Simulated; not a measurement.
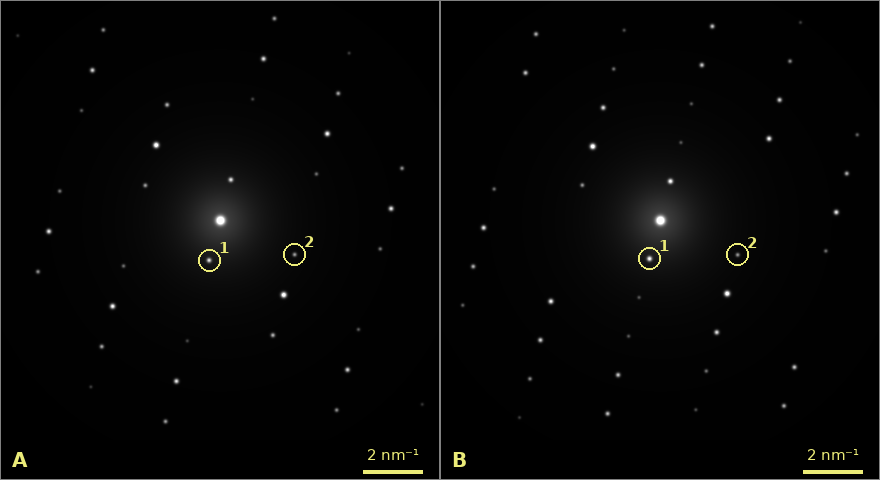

Kinematic electron diffraction patterns (120 kV, B = 0.5 Å², same scale) along [1-10] of the run's own cell, for the start and the end of one relaxation of NaYbSe2 with DFT PBE, scalar-relativistic, plane waves, PAW. k mesh 10×10×10. The start is a known structure type, and the relaxation ends in the nearest stationary point of its symmetry, not necessarily the ground state. Spot 1 is -1 -1 -1 and spot 2 is 0 0 -1 in both.

Start structure:

```
Na Yb Se
1.0
     1.99378    1.15111    7.23820
    -1.99378    1.15111    7.23820
     0.00000   -2.30222    7.23820
Na Yb Se
1 1 2
Direct
  0.50000 0.50000 0.50000
  0.00000 0.00000 0.00000
  0.26670 0.26670 0.26670
  0.73330 0.73330 0.73330
```

### Which pattern belongs to the start structure, and which to the relaxed one?

B is the start: its cell gives d(1) = 7.238 Å, d(2) = 3.410 Å and an angle of 81.0°. A is the relaxed structure, with d(1) = 6.957 Å (-3.9 %), d(2) = 3.529 Å (+3.5 %) and 80.3°.

### Name reflections whose intensity changes strongly on relaxation.

3 3 4 fades out of sight; 2 2 1 comes into sight; 4 4 3 goes from 25 to 11 % of the strongest spot; 2 2 3 goes from 31 to 14 % of the strongest spot; 1 1 1 goes from 46 to 27 % of the strongest spot.

### What did the relaxation do to the structure and the energy?

The volume changed by +3.3 % to 25.75 Å³ an atom; with the mean shift removed, the atoms moved by up to 0.20 Å relative to the cell; the space group stayed R-3m (No. 166); the free energy fell by 98 meV an atom. Relaxed cell: a = 7.355 Å, b = 7.355 Å, c = 7.355 Å, α = 32.64°, β = 32.64°, γ = 32.64°.

Cost: the PBE cell relaxation behind this (4 atoms in its input) took 4.2 min of wall time on 2 threads of Arm Neoverse V2, with a peak memory of 0.9 GiB. Command: `dft run input.yaml --threads 2 --pin off --max-ram 2662MiB --backend cpu --events-out ev --progress --plain --runs-dir out`. The host was shared with other jobs. The program was a development build.
